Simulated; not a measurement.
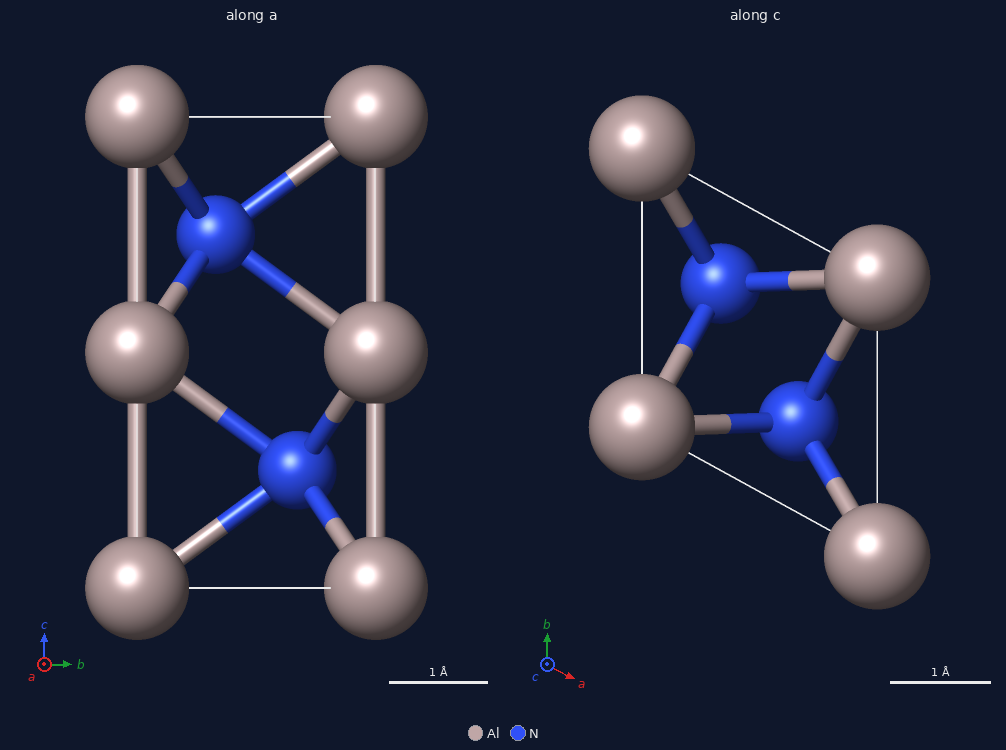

Drawn in the ball-and-stick manner and seen along the a axis and along the c axis. The simulation cell is drawn as a box.

Here is the input:
```yaml
crystal:
  lattice:
    - [2.6946098825, 0.0, 0.0]
    - [-1.3473049412, 2.4533227623, 0.0]
    - [0.0, 0.0, 4.8410108402]
  atoms:
    - { symbol: Al, position: [0.0, 0.0, 0.0] }
    - { symbol: Al, position: [0.0, 0.0, 0.5] }
    - { symbol: "N", position: [0.335483864, 0.670967728, 0.25] }
    - { symbol: "N", position: [0.664516136, 0.329032272, 0.75] }
kpoints:
  mp_grid: { grid: [12, 12, 6] }
  band_path:
    path:
      - [0.0, 0.0, 0.0]
      - [0.5, 0.0, 0.0]
      - [0.3333333333, 0.3333333333, 0.0]
      - [0.0, 0.0, 0.5]
      - [0.5, 0.0, 0.5]
      - [0.3333333333, 0.3333333333, 0.5]
      - [0.0, -0.5, 0.356771]
    npoints: 1
hamiltonian:
  xc: r2scan
scf:
  occupations: { method: fixed }
  n_extra_bands: 5
output:
  forces: true
  stress: true
  eigenvalues: true
  write_density: true
  write_potential: true
  elf: true
  volumetric_format: npy
```
Run as:
```sh
dft run input.yaml --threads 4 --pin off --max-ram 3686MiB --backend cpu --events-out ev --progress --plain --runs-dir out
```

Electronic-structure method: DFT, r2SCAN, plane waves, PAW. Parameters: plane-wave cutoff 500 eV, k-points on a 12×12×6 grid, no spin polarisation.

Is it conducting or gapped at this level?

Answer. An insulator at this level, with a gap of 5.32 eV, indirect; the smallest direct gap is 6.07 eV.

What is the pressure at this volume?

Answer. The computed pressure is 14.6 GPa (compressed: it would expand). The stress isn't hydrostatic: its largest component is 36.4 GPa in size.

The cell started as a structure type filled with these elements by a generator (whether the compound takes this form wasn't checked). The cell was then strained or its atoms displaced on purpose. An electronic-structure calculation with the program was run on it.

At this level of theory the cell isn't at rest (compressed, at 15 GPa), so its distances can differ from those at equilibrium, the more so the softer the solid.

The r2SCAN single point behind this (4 atoms in its input) took 2.9 s of wall time on 4 threads of Arm Neoverse V2. The host was shared with other jobs. The program was a development build.
